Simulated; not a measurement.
# Calculations on H₆C₃O

**1. Relaxation**

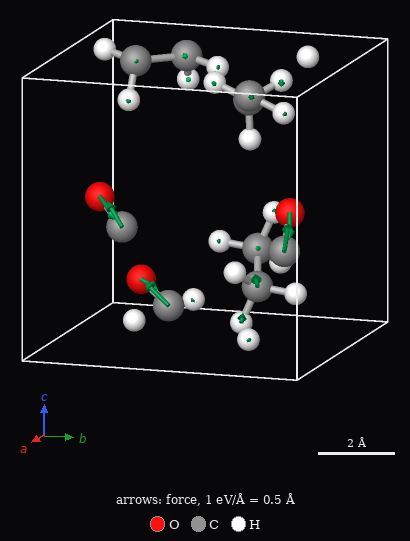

Starting geometry of an amorphous cell of composition H6C3O with the computed forces as green arrows. The picture is a ball-and-stick view of the cell of the calculation, seen slightly off an axis.

The cell holds 3 CO + 3 C2H6. The run prepares the start of a later molecular dynamics calculation, from a guessed geometry.

These are results of DFT PBE, scalar-relativistic, plane waves, PAW, not measurements. Set-up: plane-wave cutoff 420 eV; k-point mesh 1 × 1 × 1; occupations fermi dirac; smearing width 0.05 eV; no spin polarisation; atoms relaxed in a fixed cell; force threshold 0.3 eV/Å; at most 15 steps.

Is this structure relaxed? If not, where do the atoms go?

It isn't relaxed: the largest force vector, on O atoms, is 2.18 eV/Å. The final displacements have little in common with the starting forces (cosine between the two patterns 0.26). The atom that moves furthest is an O atom (1.25 Å along [−3 2 0]). By element the largest moves are O 1.25 Å, C 1.07 Å, H 1.01 Å. The cell doesn't change. Among the contacts that change: C–O 1.150 → 1.137 Å, C–H 1.093 → 1.099 Å. After 11 accepted moves (14 points after the start) the energy has fallen by 47.6 meV per atom. The largest force component goes from 1.8 to 0.13 eV/Å. The line search rejected the trial step at point 10 of the run, counted from 0. 2 steps only repeated the SCF at the same geometry. The forces were under the threshold at step 7 (counted from 0), but the run went on from there. The run took 33 s on 1 thread of Arm Neoverse V2, on a shared host, peak memory 0.42 GiB.

Limits of the set-up: the program's low-accuracy preset was used; the periodic images lie only 7.7 Å apart, so the values are limited by the cell's size.

**2. Dynamics**

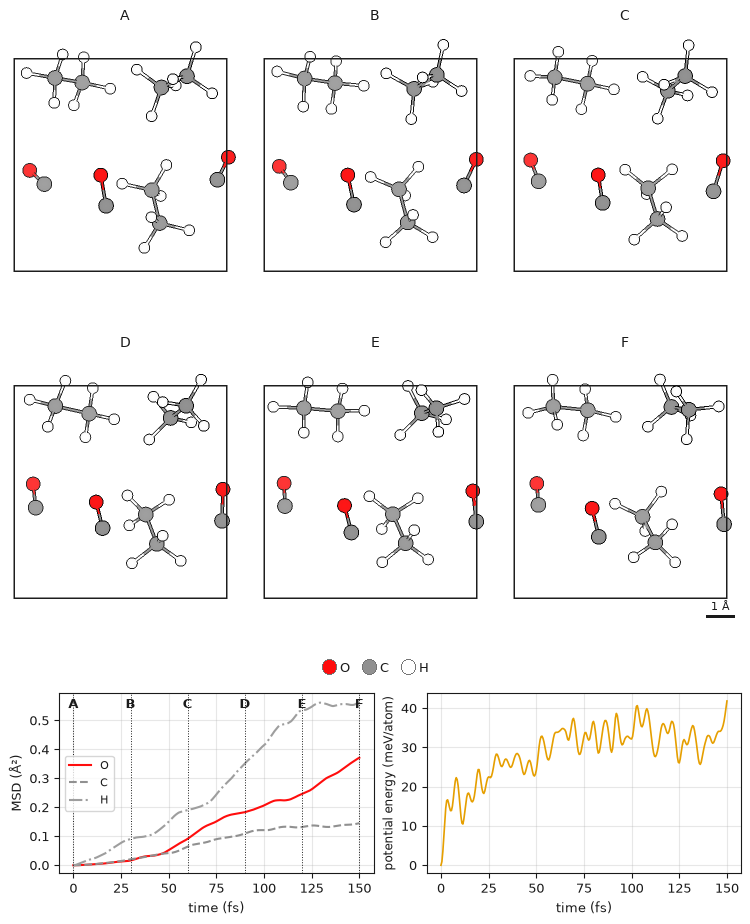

A Born-Oppenheimer molecular dynamics run of a periodic cell with 3 CO + 3 C2H6 at 0.643 g/cm³, 150 fs long. Frames (A at 0 fs, B at 30 fs, C at 60 fs, D at 90 fs, E at 120 fs, F at 150 fs) and the history of the run. Style: ball-and-stick. Shown: the simulation cell, along the a axis. Atoms that leave the cell re-enter on the other side.

All numbers below come from DFT PBE, scalar-relativistic, plane waves, PAW. Run with plane-wave cutoff 420 eV; k-point mesh 1 × 1 × 1; Fermi-Dirac smearing 0.05 eV; low-accuracy preset; Langevin thermostat (NVT); set temperature 300 K; time step 0.5 fs; friction 0.02 per fs.

The input:
```yaml
accuracy: low
crystal:
  lattice:
    - [7.663094, 0.0, 0.0]
    - [0.0, 7.663094, 0.0]
    - [0.0, 0.0, 7.663094]
  atoms:
    - { symbol: O, position: [0.15765648, 0.06902492, 0.4700603] }
    - { symbol: C, position: [0.27207343, 0.13777826, 0.40577746] }
    - { symbol: O, position: [0.66532097, 1.00380352, 0.53206316] }
    - { symbol: C, position: [0.75549761, 0.95202859, 0.42629601] }
    - { symbol: O, position: [0.85123307, 0.40328043, 0.44780704] }
    - { symbol: C, position: [0.87677356, 0.42812102, 0.30382339] }
    - { symbol: C, position: [0.18890817, 0.31547129, 0.8836131] }
    - { symbol: C, position: [0.3404793, 0.1877938, 0.90494308] }
    - { symbol: H, position: [0.23583358, 0.44785356, 0.85465879] }
    - { symbol: H, position: [0.10159798, 0.27670626, 0.7767393] }
    - { symbol: H, position: [0.10892532, 0.32337894, 1.00231952] }
    - { symbol: H, position: [0.29358425, 0.05424657, 0.92831481] }
    - { symbol: H, position: [0.42358903, 0.18423206, 0.78809351] }
    - { symbol: H, position: [0.42433315, 0.22411384, 1.01555321] }
    - { symbol: C, position: [0.4396681, 0.68034158, 0.22249048] }
    - { symbol: C, position: [0.3195878, 0.6435988, 0.3771234] }
    - { symbol: H, position: [0.39803589, 0.60840668, 0.10574257] }
    - { symbol: H, position: [0.44189508, 0.81952105, 0.18816337] }
    - { symbol: H, position: [0.57477275, 0.6414106, 0.25018134] }
    - { symbol: H, position: [0.36254138, 0.71214043, 0.49558023] }
    - { symbol: H, position: [0.1851374, 0.68530247, 0.34982235] }
    - { symbol: H, position: [0.31655159, 0.503685, 0.40782305] }
    - { symbol: C, position: [0.93244485, 0.80878669, 0.91340978] }
    - { symbol: C, position: [0.78232913, 0.68877263, 0.86026142] }
    - { symbol: H, position: [0.92016017, 0.85070057, 1.05003749] }
    - { symbol: H, position: [1.05911729, 0.74291631, 0.89973005] }
    - { symbol: H, position: [0.93646442, 0.92727553, 0.83268523] }
    - { symbol: H, position: [0.79659244, 0.6423519, 0.72521485] }
    - { symbol: H, position: [0.77634363, 0.57286468, 0.94436452] }
    - { symbol: H, position: [0.65596699, 0.75603071, 0.86992579] }
basis:
  ecutwfc: 420.0
kpoints:
  mp_grid: { grid: [1, 1, 1] }
hamiltonian:
  xc: pbe
scf:
  occupations: { method: fermi_dirac, width: 0.05 }
  lower_state_search: "off"
md:
  timestep: 0.5
  n_steps: 300
  ensemble: nvt_langevin
  temperature: 300.0
  initial_velocities: maxwell_boltzmann
  seed: 59004
  friction: 0.02
```

Command:
```bash
dft run input.yaml --threads 1 --pin off --max-ram 3072MiB --backend cpu --events-out ev --progress --plain --runs-dir out
```

Q: Describe the run.

A: Root-mean-square distances from the starting positions over the second half, with the common drift of all atoms taken out: H 0.68 Å, O 0.49 Å, C 0.35 Å. The heavy atoms stay within a fraction of a molecule's size of their starting places; so short a run doesn't tell a liquid from a solid. Over the second half the temperature averages 304 K (spread ±30 K). The potential energy in the second half lies on average 33.2 meV per atom above the first frame.

Limits of the set-up: the program's low-accuracy preset was used; the periodic images lie only 7.7 Å apart, so the values are limited by the cell's size.

Cost: 8.9 min on 1 thread of Arm Neoverse V2, on a shared host, peak memory 0.45 GiB.

**3. Dynamics**

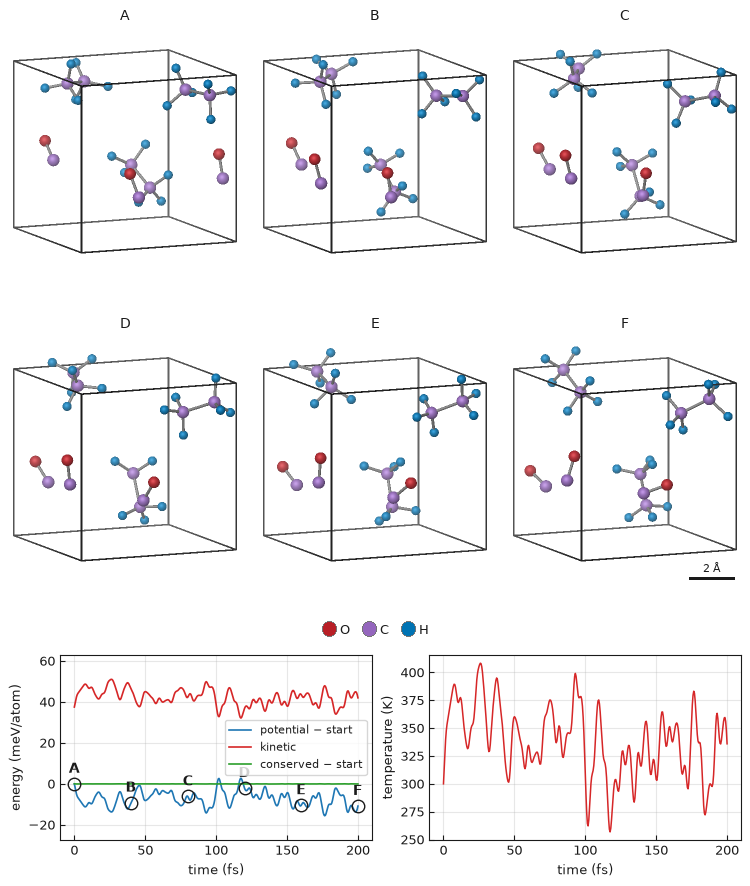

First-principles dynamics of a periodic cell with 3 CO + 3 C2H6 at 0.643 g/cm³, 200 fs long. It starts from the last geometry of an earlier run, with fresh velocities. Frames (A at 0 fs, B at 40 fs, C at 80 fs, D at 120 fs, E at 160 fs, F at 200 fs) and the history of the run. Style: ball-and-stick. Shown: the simulation cell, slightly off an axis. Atoms that leave the cell re-enter on the other side.

The calculation used DFT PBE, scalar-relativistic, plane waves, PAW. Set-up: plane-wave cutoff 420 eV; k-point mesh 1 × 1 × 1; Fermi-Dirac smearing 0.05 eV; low-accuracy preset; Nosé-Hoover thermostat (NVT); set temperature 300 K; time step 0.5 fs; thermostat time 200.0 fs.

Input file:
```yaml
accuracy: low
crystal:
  lattice:
    - [7.663094, 0.0, 0.0]
    - [0.0, 7.663094, 0.0]
    - [0.0, 0.0, 7.663094]
  atoms:
    - { symbol: O, position: [0.17210487, 0.12109025, 0.53552881] }
    - { symbol: C, position: [0.27833855, 0.12841482, 0.43483949] }
    - { symbol: O, position: [0.7605539, 0.98778219, 0.48677273] }
    - { symbol: C, position: [0.78625974, 1.00193359, 0.34394991] }
    - { symbol: O, position: [0.83370487, 0.38107869, 0.41888513] }
    - { symbol: C, position: [0.89298277, 0.41254701, 0.28472939] }
    - { symbol: C, position: [0.20282717, 0.36042198, 0.88042128] }
    - { symbol: C, position: [0.3267188, 0.19848329, 0.89701271] }
    - { symbol: H, position: [0.25303806, 0.49229934, 0.84923532] }
    - { symbol: H, position: [0.1280538, 0.33885756, 0.76138412] }
    - { symbol: H, position: [0.11031401, 0.34819281, 0.97940436] }
    - { symbol: H, position: [0.2656768, 0.08004124, 0.86800817] }
    - { symbol: H, position: [0.44140275, 0.21701046, 0.81241094] }
    - { symbol: H, position: [0.38710708, 0.19530494, 1.02373295] }
    - { symbol: C, position: [0.44798291, 0.67860886, 0.25877318] }
    - { symbol: C, position: [0.30861739, 0.61822024, 0.37882747] }
    - { symbol: H, position: [0.51379998, 0.57620303, 0.18835906] }
    - { symbol: H, position: [0.40192366, 0.77146135, 0.16458901] }
    - { symbol: H, position: [0.53831163, 0.75728592, 0.34308898] }
    - { symbol: H, position: [0.31809554, 0.70692567, 0.49763931] }
    - { symbol: H, position: [0.1815028, 0.63053237, 0.31212809] }
    - { symbol: H, position: [0.31758672, 0.48878539, 0.4404358] }
    - { symbol: C, position: [0.97193664, 0.83590686, 0.88256611] }
    - { symbol: C, position: [0.80081342, 0.7543274, 0.89555007] }
    - { symbol: H, position: [0.9637296, 0.97687123, 0.89797134] }
    - { symbol: H, position: [1.07877852, 0.77756938, 0.9684873] }
    - { symbol: H, position: [1.0098621, 0.82615645, 0.74364637] }
    - { symbol: H, position: [0.78168022, 0.6437025, 0.80305017] }
    - { symbol: H, position: [0.78327088, 0.70043703, 1.02473755] }
    - { symbol: H, position: [0.69408617, 0.84386148, 0.85555371] }
basis:
  ecutwfc: 420.0
kpoints:
  mp_grid: { grid: [1, 1, 1] }
hamiltonian:
  xc: pbe
scf:
  occupations: { method: fermi_dirac, width: 0.05 }
  lower_state_search: "off"
md:
  timestep: 0.5
  n_steps: 400
  ensemble: nvt_nose_hoover
  temperature: 300.0
  initial_velocities: maxwell_boltzmann
  seed: 486691
  nose_hoover: { tau: 200.0, chain_length: 1 }
```

Launched with:
```bash
dft run input.yaml --threads 1 --pin off --max-ram 3072MiB --backend cpu --events-out ev --progress --plain --runs-dir out
```

> What do the frames and curves show?

The mean temperature in the second half is 323 K (standard deviation 28 K). The potential energy in the second half lies on average 7.0 meV per atom below the first frame. In the second half of the run the atoms are, in the root-mean-square, this far from where they began (common drift taken out): H 1.40 Å, O 1.07 Å, C 0.75 Å. The heavy atoms stay within a fraction of a molecule's size of their starting places; so short a run doesn't tell a liquid from a solid. The conserved quantity stays between −0.1 and 0.028 meV per atom of its start. A straight-line fit has a slope that amounts to −0.014 meV per atom over 200 fs (under 0.1 % of the mean kinetic energy), and the ripple about it is 0.6 % of the kinetic energy's fluctuation. With a drift under 2 % and a ripple under 7 %, the integration is accurate.

Limits of the set-up: the program's low-accuracy preset was used; the periodic images lie only 7.7 Å apart, so the values are limited by the cell's size.
